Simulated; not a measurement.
**Ir: one change and its effect**

System: Ir (1 atom in the cell).
Method of run A: DFT, PBE, all-electron PAW with datasets made for the crystal, scalar-relativistic, no spin polarisation.

Text and figures count atoms from 1; the logs count them from 0 in places.

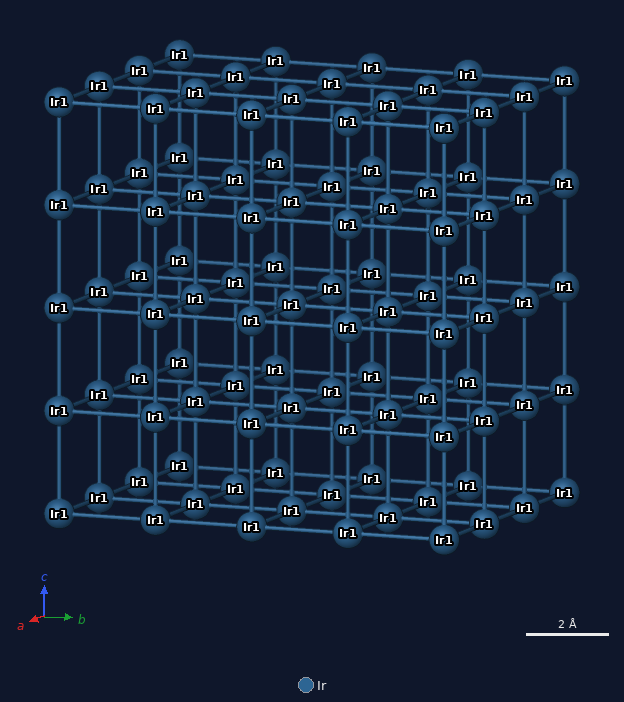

Fig. 1: The structure as given in the input (ball-and-stick view of the cell of the calculation, repeated 3 × 4 × 4, seen slightly off an axis; atoms are numbered from 1 in the order of the input). An atom can appear more than once, as a periodic image. Near neighbours in the periodic cell (some may lie outside the picture): Ir has 6 Ir at 2.57 Å.

## The input, run A
```yaml
crystal:
  lattice:
    - [2.5699655024, 0.0, 0.0]
    - [0.0, 2.5699655024, 0.0]
    - [0.0, 0.0, 2.5699655024]
  atoms:
    - { symbol: Ir, position: [0.0, 0.0, 0.0] }
kpoints:
  mp_grid: { grid: [14, 14, 14] }
  band_path:
    path:
      - [0.0, 0.0, 0.0]
      - [0.0, 0.5, 0.0]
      - [0.5, 0.5, 0.0]
      - [0.0, 0.0, 0.0]
      - [0.5, 0.5, 0.5]
      - [0.0, 0.5, 0.0]
      - [0.5, 0.5, 0.5]
      - [0.5, 0.5, 0.0]
    npoints: 8
scf:
  occupations: { method: fermi_dirac, width: 0.05 }
hamiltonian:
  xc: pbe
  pseudopotentials: { kind: all_electron, datasets: crystal }
output:
  forces: true
  stress: true
  eigenvalues: true
  efg: { contact_densities: true }
```

Command:
```bash
dft run input.yaml --threads 1 --pin off --max-ram 2048MiB --backend cpu --events-out ev --progress --plain --runs-dir out
```

Hardware: 1 thread of Intel Xeon @ 2.50GHz (Skylake/Cascade Lake), 12 GiB of memory available, shared host.

## Output, shortened to warnings, some set-up lines, iterations and results (run A)
```
Basis set: ecut = 340 eV, 251 PW (Γ), exchange–correlation on 32×32×32 points (8 copies of the dense FFT grid, shifted against one another)
Symmetry: 48 space group operations
k-points: 120 of 2744
Initial density: superposition of atomic densities (neutral atoms: chi_scale 0, normalization atom)
[...]
SCF iter   1: F=—  HF=-485025.438307 eV  |F-HF|=—  |Δ(HF+E_count)|=         —  Δρ=9.86e-2  dr2=1.71e0  ethr=1.83e-2  ⟨swp⟩=2.1  Hψ=6618  notcnv=0
SCF iter   2: F=—  HF=-485025.161678 eV  |F-HF|=—  |Δ(HF+E_count)|=   2.77e-1  Δρ=5.28e-2  dr2=5.06e-1  ethr=1.83e-2  ⟨swp⟩=2.0  Hψ=2161  notcnv=0
SCF iter   3: F=—  HF=-485024.983094 eV  |F-HF|=—  |Δ(HF+E_count)|=   1.79e-1  Δρ=1.84e-2  dr2=5.44e-2  ethr=5.62e-3  ⟨swp⟩=3.0  Hψ=2659  notcnv=0  defer=1
SCF iter   4: F=—  HF=-485024.990366 eV  |F-HF|=—  |Δ(HF+E_count)|=   7.27e-3  Δρ=2.85e-3  dr2=1.19e-3  ethr=1.30e-5  ⟨swp⟩=2.0  Hψ=4675  notcnv=0
SCF iter   5: F=—  HF=-485024.990967 eV  |F-HF|=—  |Δ(HF+E_count)|=   6.01e-4  Δρ=7.86e-4  dr2=9.08e-5  ethr=1.30e-5  ⟨swp⟩=2.3  Hψ=1718  notcnv=0
SCF iter   6: F=—  HF=-485024.990994 eV  |F-HF|=—  |Δ(HF+E_count)|=   2.74e-5  Δρ=1.48e-5  dr2=1.80e-8  ethr=1.01e-6  ⟨swp⟩=2.5  Hψ=2620  notcnv=0
SCF iter   7: F=—  HF=-485024.990995 eV  |F-HF|=—  |Δ(HF+E_count)|=   4.77e-7  Δρ=3.28e-5  dr2=1.92e-7  ethr=2.00e-10  ⟨swp⟩=3.8  Hψ=2388  notcnv=0
SCF iter   8: F=-485024.990995 eV  HF=-485024.990995 eV  |F-HF|=5.24e-10  |Δ(HF+E_count)|=   2.36e-8  Δρ=4.26e-6  dr2=3.00e-9  ethr=2.00e-10  ⟨swp⟩=3.0  Hψ=4699  notcnv=0
SCF iter   9: F=—  HF=-485024.990996 eV  |F-HF|=—  |Δ(HF+E_count)|=   1.55e-6  Δρ=1.58e-5  dr2=1.15e-8  ethr=1.00e-12  ⟨swp⟩=2.0  Hψ=1439  notcnv=0
SCF iter  10: F=-485024.990996 eV  HF=-485024.990996 eV  |F-HF|=2.10e-9  |Δ(HF+E_count)|=   2.53e-8  Δρ=5.26e-6  dr2=2.33e-9  ethr=1.00e-12  ⟨swp⟩=3.0  Hψ=2141  notcnv=0
SCF 1 converged in 10 iterations: F = -485024.990996 eV  dr2 = 2.33e-9
  Residual-converged pass: the last iteration was solved by the pass's rule, and is the pass (adopted: true)  max |occ|·‖R‖ = 3.7e-6 eV (tolerance 3.7e-6 eV)  dr2=2.33e-9  dr2_onsite=3.33e-9
NSCF: frozen V_eff on 57 k-points
SCF converged after 10 iterations
Free energy (F): -485024.990996 eV
Harris-Foulkes:  -485024.990996 eV  (|F-HF|=2.10e-9)
Internal energy: -485024.980297 eV  (E = F + TS)
E sigma→0 (E₀):  -485024.985646 eV
Entropy (-TS):   -0.010699 eV (-10.699 meV/atom)
Past the cutoff: the bands carry plane waves up to 1.75 times it, of which those up to 1.5 times it add -0.000197 eV an atom, each by itself; the spheres take 0.000169 eV an atom off the energy for waves past 1.75 times it
By the cutoff:   a pressure is off by up to 0.007 GPa (1.2 times the spheres' own share and the shells' term, over an atom's volume, and 0.004 GPa: a bound that held against runs at twice the plane waves)
Past the cutoffs: a stress includes 0.0046 GPa for waves and charges beyond them, in addition to the slope of what the spheres take
In the spheres:  the bands' charges fall short by 1.3e-6 e at most (sound up to 1e-3), those of shells solved beside the bands by 1.2e-7 e (sound up to 5e-4)
Fermi energy:    25.464398 eV
--- Per-component energies (eV) ---
  E_band       = 199.728125
  E_kinetic    = 206.898492
  E_local      = -5677.838691  (includes V_loc(G=0)·N_el)
  E_nonlocal   = 31.546974
  E_hartree    = 3158.888119
  E_xc         = -125.795631
  E_vxc        = -125.254024  (∫ρ·V_xc dr)
  E_paw        = -497596.725294  (= ΣΔE_a)
  E_vpaw       = -23170.199773  (= ΣTr[D̂ρ^β])
  E_ewald      = -7638.758332
  E_smearing   = -0.010699  (= −TS)
  E_closure    = 22616.804065  (closes the sum)
  Σ components = -485024.990996   (vs F -485024.990996, Δ=0.00e0)
  The terms above E_closure are by the made datasets' own strengths, without shells solved beside the bands.
--- Forces (eV/Å), atoms counted from 1 ---
  atom   1  Ir    -0.00000000    -0.00000000     0.00000000
  max |Σ_I F_I| component: 9.86e-31 eV/Å
--- Stress (GPa, compression-positive) ---
        0.018147      -0.000000       0.000000
       -0.000000       0.018147       0.000000
        0.000000       0.000000       0.018147
  P = ⅓ Tr σ = 0.0181 GPa (0.181 kbar)
  It holds what live shells' own plane waves past their cutoff add
--- PAW observables at the nuclei: V_zz in 10²¹ V/m², potentials from the cell's mean, atoms counted from 1 ---
  atom   1  Ir V_zz =    +0.000000   η = 0.0000   by run symmetry: forbidden
            electrostatic potential = -15792.357176 V   contact ρ = 11160038.684598 e/Å³
```

Run B used a changed input.

## The two runs side by side

```csv
quantity,run A,run B
outcome,converged,converged
free energy per atom (eV),−485024.9910,−485025.0382
"energy per atom, smearing taken to zero (eV)",−485024.9856,−485024.9841
pressure (GPa),0.02,0.72
largest force (eV/Å),0.000,0.000
SCF iterations,10,8
irreducible k-points,120,120
plane waves at Γ,251,251
wall time (shared host),29 s,19 s
```

What was changed in the input?

The change (lines with − go, lines with + come):
```diff
-  occupations: { method: fermi_dirac, width: 0.05 }
+  occupations: { method: fermi_dirac, width: 0.15 }
```

The energy of run B (smearing taken to zero) is 1.5 meV per atom higher, which measures how much it depends on this numerical setting. The pressure goes from 0.02 to 0.72 GPa. The free energy holds the term −TS of the smearing, so it falls as the width grows. The SCF takes 8 iterations against 10. On the same kind of shared host run B took about 0.65 times as long.

## Output, shortened to warnings, some set-up lines, iterations and results (run B)
```
Basis set: ecut = 340 eV, 251 PW (Γ), exchange–correlation on 32×32×32 points (8 copies of the dense FFT grid, shifted against one another)
Symmetry: 48 space group operations
k-points: 120 of 2744
Initial density: superposition of atomic densities (neutral atoms: chi_scale 0, normalization atom)
[...]
SCF iter   1: F=—  HF=-485025.486069 eV  |F-HF|=—  |Δ(HF+E_count)|=         —  Δρ=9.85e-2  dr2=1.71e0  ethr=1.82e-2  ⟨swp⟩=2.2  Hψ=6624  notcnv=0
SCF iter   2: F=—  HF=-485025.209579 eV  |F-HF|=—  |Δ(HF+E_count)|=   2.76e-1  Δρ=5.27e-2  dr2=5.04e-1  ethr=1.82e-2  ⟨swp⟩=2.0  Hψ=2160  notcnv=0
SCF iter   3: F=—  HF=-485025.029823 eV  |F-HF|=—  |Δ(HF+E_count)|=   1.80e-1  Δρ=1.77e-2  dr2=5.05e-2  ethr=5.61e-3  ⟨swp⟩=3.0  Hψ=2459  notcnv=0
SCF iter   4: F=—  HF=-485025.037610 eV  |F-HF|=—  |Δ(HF+E_count)|=   7.79e-3  Δρ=2.71e-3  dr2=1.08e-3  ethr=1.18e-5  ⟨swp⟩=2.0  Hψ=5453  notcnv=0
SCF iter   5: F=—  HF=-485025.038177 eV  |F-HF|=—  |Δ(HF+E_count)|=   5.68e-4  Δρ=7.40e-4  dr2=8.09e-5  ethr=1.18e-5  ⟨swp⟩=2.3  Hψ=1760  notcnv=0
SCF iter   6: F=—  HF=-485025.038203 eV  |F-HF|=—  |Δ(HF+E_count)|=   2.58e-5  Δρ=1.22e-5  dr2=8.17e-9  ethr=8.99e-7  ⟨swp⟩=2.6  Hψ=1791  notcnv=0
SCF iter   7: F=—  HF=-485025.038203 eV  |F-HF|=—  |Δ(HF+E_count)|=   1.36e-7  Δρ=3.04e-5  dr2=1.66e-7  ethr=9.08e-11  ⟨swp⟩=3.9  Hψ=2687  notcnv=0
SCF iter   8: F=-485025.038203 eV  HF=-485025.038203 eV  |F-HF|=1.75e-10  |Δ(HF+E_count)|=   2.24e-8  Δρ=3.48e-6  dr2=1.93e-9  ethr=9.08e-11  ⟨swp⟩=3.0  Hψ=2340  notcnv=0
SCF 1 converged in 8 iterations: F = -485025.038204 eV  dr2 = 1.93e-9
  Residual-converged pass: ⟨swp⟩=2.0  Hψ=1608  notcnv=0  max |occ|·‖R‖ = 3.6e-6 eV (tolerance 3.7e-6 eV)  dr2=1.93e-9  dr2_onsite=1.32e-9  max |Δocc| = 4.9e-8
NSCF: frozen V_eff on 57 k-points
SCF converged after 8 iterations
Free energy (F): -485025.038204 eV
Harris-Foulkes:  -485025.038204 eV  (|F-HF|=1.75e-10)
Internal energy: -485024.930053 eV  (E = F + TS)
E sigma→0 (E₀):  -485024.984129 eV
Entropy (-TS):   -0.108151 eV (-108.151 meV/atom)
Past the cutoff: the bands carry plane waves up to 1.75 times it, of which those up to 1.5 times it add -0.000196 eV an atom, each by itself; the spheres take 0.000169 eV an atom off the energy for waves past 1.75 times it
By the cutoff:   a pressure is off by up to 0.007 GPa (1.2 times the spheres' own share and the shells' term, over an atom's volume, and 0.004 GPa: a bound that held against runs at twice the plane waves)
Past the cutoffs: a stress includes 0.0045 GPa for waves and charges beyond them, in addition to the slope of what the spheres take
In the spheres:  the bands' charges fall short by 4.2e-7 e at most (sound up to 1e-3), those of shells solved beside the bands by 1.2e-7 e (sound up to 5e-4)
Fermi energy:    25.473383 eV
--- Per-component energies (eV) ---
  E_band       = 199.755566
  E_kinetic    = 206.836812
  E_local      = -5677.571810  (includes V_loc(G=0)·N_el)
  E_nonlocal   = 31.635144
  E_hartree    = 3158.632615
  E_xc         = -125.792048
  E_vxc        = -125.250223  (∫ρ·V_xc dr)
  E_paw        = -497597.009055  (= ΣΔE_a)
  E_vpaw       = -23170.251429  (= ΣTr[D̂ρ^β])
  E_ewald      = -7638.758332
  E_smearing   = -0.108151  (= −TS)
  E_closure    = 22617.096620  (closes the sum)
  Σ components = -485025.038204   (vs F -485025.038204, Δ=0.00e0)
  The terms above E_closure are by the made datasets' own strengths, without shells solved beside the bands.
--- Forces (eV/Å), atoms counted from 1 ---
  atom   1  Ir    -0.00000000    -0.00000000     0.00000000
  max |Σ_I F_I| component: 8.55e-31 eV/Å
--- Stress (GPa, compression-positive) ---
        0.718134       0.000000       0.000000
       -0.000000       0.718134       0.000000
        0.000000       0.000000       0.718134
  P = ⅓ Tr σ = 0.7181 GPa (7.181 kbar)
  It holds what live shells' own plane waves past their cutoff add
--- PAW observables at the nuclei: V_zz in 10²¹ V/m², potentials from the cell's mean, atoms counted from 1 ---
  atom   1  Ir V_zz =    +0.000000   η = 0.0000   by run symmetry: forbidden
            electrostatic potential = -15792.355580 V   contact ρ = 11160038.319462 e/Å³
```

For both runs: Warnings: the field gradients leave out spin–orbit coupling. Spin–orbit coupling is left out, which matters for Ir.
